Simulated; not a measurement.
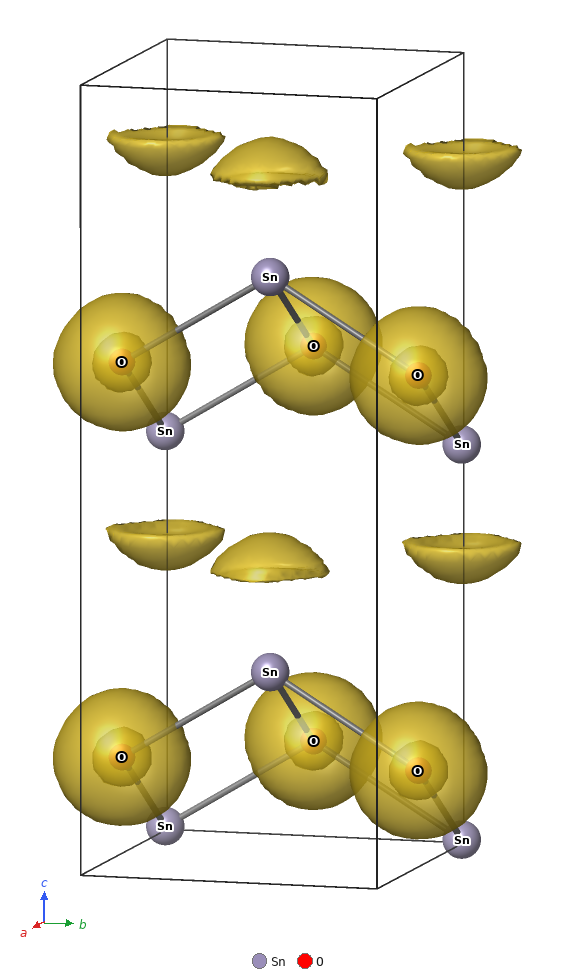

*SnO. Isosurface of the electron localisation function at 0.7 (yellow), seen slightly off an axis. Core shells and regions of very low density are left out. Sticks mark near contacts.*

Space group P4/nmm; built by placing these elements on a known structure type.

Method: DFT, PAW plane waves, r2SCAN.

In a PAW calculation such maps are meaningful between the atoms, not at the nuclei.

Identify the bonds, lone pairs and shells in this picture.

Answer. The surface consists of four lobes on Sn, pointing away from the bonds (lone pairs) and four regions wrapped around O (the valence shell of each), counted in one cell of 8 atoms. Any copies at cell faces, edges or corners count once. Profiles from the grid: Sn–O (2.22 Å): the ELF peaks at about 0.85 in the valence shell of O, 0.6 Å from its nucleus, and is about 0.20 at the midpoint; no localised pair shows between them.

Run time: the run behind this (8 atoms in its input) took 6 min of wall time on 2 threads of Arm Neoverse V2. The host was shared, so the time is rough. The program was a development build.
